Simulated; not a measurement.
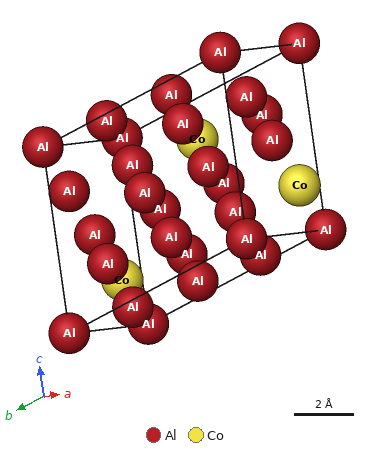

Crystalline Al₇Co (a generated structure, set up in P1) (coarse preliminary run), before the relaxation. A spheres-only model of the cell of the calculation, seen from a free direction.

Case: elements placed on the fcc lattice with unlike neighbours.

All numbers below come from an electronic-structure code, DFT r2SCAN, scalar-relativistic, plane waves, PAW.

Input
```yaml
crystal:
  lattice:
    - [-3.9832634, 3.9832634, -3.9832634]
    - [3.9832634, 3.9832634, 3.9832634]
    - [3.9832634, -3.9832634, -3.9832634]
  atoms:
    - { symbol: Al, position: [0.2522820255, 0.0024128239, 0.7517003029] }
    - { symbol: Al, position: [0.9973575881, 0.2482538419, 0.7451587084] }
    - { symbol: Al, position: [0.5021481181, 0.0056219564, 0.507045683] }
    - { symbol: Al, position: [0.2518753183, 0.2546902219, 0.5060882946] }
    - { symbol: Al, position: [0.5043240701, 0.7572449193, 0.7547318666] }
    - { symbol: Al, position: [0.9992507799, 0.4995733772, 0.5022966619] }
    - { symbol: Al, position: [0.5061558148, 0.2532763113, 0.2478079249] }
    - { symbol: Al, position: [0.7559965542, 0.7512889579, 0.5024598235] }
    - { symbol: Al, position: [0.0007188679, 0.0009887798, 0.0020305256] }
    - { symbol: Al, position: [0.248872942, 0.4985870205, 0.2489494342] }
    - { symbol: Al, position: [0.0009138934, 0.7471956498, 0.2467354992] }
    - { symbol: Al, position: [0.7530086423, 0.2571190217, 0.0075220656] }
    - { symbol: Al, position: [0.4967531327, 0.4971134908, 0.0019891237] }
    - { symbol: Al, position: [0.247703067, 0.7518593037, 0.0035809203] }
    - { symbol: Co, position: [0.7506064904, 0.5011282158, 0.7526125295], spin: 3.0 }
    - { symbol: Co, position: [0.7526736723, 0.0001355744, 0.2508919378], spin: 3.0 }
  symmetry: { detect: false }
basis:
  ecutwfc: 500
kpoints:
  mp_grid: { grid: [2, 2, 2], shift: [0.5, 0.5, 0.5] }
hamiltonian:
  xc: r2scan
scf:
  occupations: { method: gaussian, width: 0.1 }
  lower_state_search: "off"
output:
  forces: true
  stress: true
  eigenvalues: true
  populations: true
magnetization:
  spin_polarized: true
relax:
  adjacent_minimum: "off"
  f_tol: 0.04
  max_steps: 50
  cell: { stress_tol: 0.3 }
```

Run as
```bash
dft run input.yaml --threads 4 --pin off --max-ram 9216MiB --backend cpu --events-out ev --progress --plain --runs-dir out
```

**Predict the outcome.**

After 3 accepted moves (4 points after the start) the energy has fallen by 26.7 meV per atom. Largest force component: 0.34 eV/Å at the start, 0.019 eV/Å at the end. Pressure: −5.96 GPa at the start and −0.14 GPa at the end. The SCF was repeated once at an unchanged geometry on a basis and grid sized afresh for the cell, which shifted the energy by 0.1 meV per atom at most. The atom that moves furthest relative to the cell is Al7 (0.052 Å along [−1 −1 2]). By element the largest moves are Al 0.052 Å, Co 0.018 Å. The volume changes by −6.1 %, with a = c 6.899 → 6.757 Å (−2.1 %), b 6.899 → 6.758 Å (−2.0 %), α 109.5° → 108.1°, β 109.5° → 110.2°, γ 109.5° → 110.2°. Among the contacts that change: Al3–Al7 2.856 → 2.707 Å, Al11–Al13 2.840 → 2.705 Å, Al8–Al10 2.857 → 2.735 Å, Al4–Al7 2.887 → 2.777 Å. Within 0.06 Å the space group is P1 at the start and P4/mmm at the end; at a tighter tolerance it can be lower.

Step by step:

```tsv
step	E − E(0), meV/atom	largest force component, eV/Å	pressure, GPa	volume, Å³/atom	note
0	0.00	0.3431	-5.96	15.800	
1	-20.69	0.2307	3.05	14.449	
2	-26.63	0.0327	-0.28	14.871	
3	-26.80	0.0190	-0.13	14.836	
4	-26.71	0.0190	-0.14	14.836	same geometry, new basis
```

The structure at the end:

```
CELL_PARAMETERS angstrom
-3.96898 3.86799 -3.86599
3.96910 3.86862 3.86650
3.96797 -3.86850 -3.86549
ATOMIC_POSITIONS crystal
Al 0.25112 0.00154 0.75185
Al 0.99854 0.25104 0.74861
Al 0.50397 0.00508 0.50277
Al 0.25136 0.25179 0.50212
Al 0.50443 0.75250 0.75589
Al 0.99845 0.49907 0.50214
Al 0.50392 0.25085 0.25364
Al 0.75146 0.75162 0.50208
Al 0.99904 0.99936 0.00186
Al 0.25130 0.50143 0.25181
Al 0.99805 0.75161 0.24872
Al 0.75140 0.25193 0.00200
Al 0.50331 0.50332 0.00167
Al 0.25083 0.75147 0.00179
Co 0.75172 0.50165 0.75248
Co 0.75176 0.00224 0.25216
```

The end point in the same view:

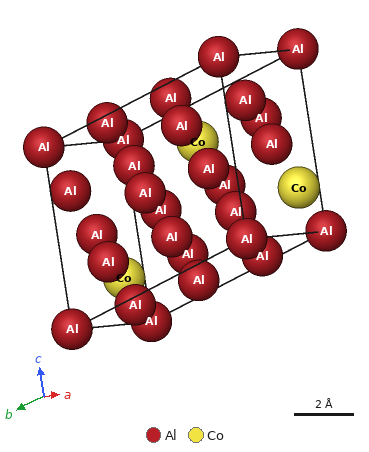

Limits of the set-up: the k-point mesh may be coarse for a cell with partly filled bands.

The r2SCAN cell relaxation behind this (16 atoms in its input) took 2.7 min of wall time on 4 threads of Arm Neoverse V2, with a peak memory of 1.2 GiB. The host was shared with other jobs. The program was a development build.
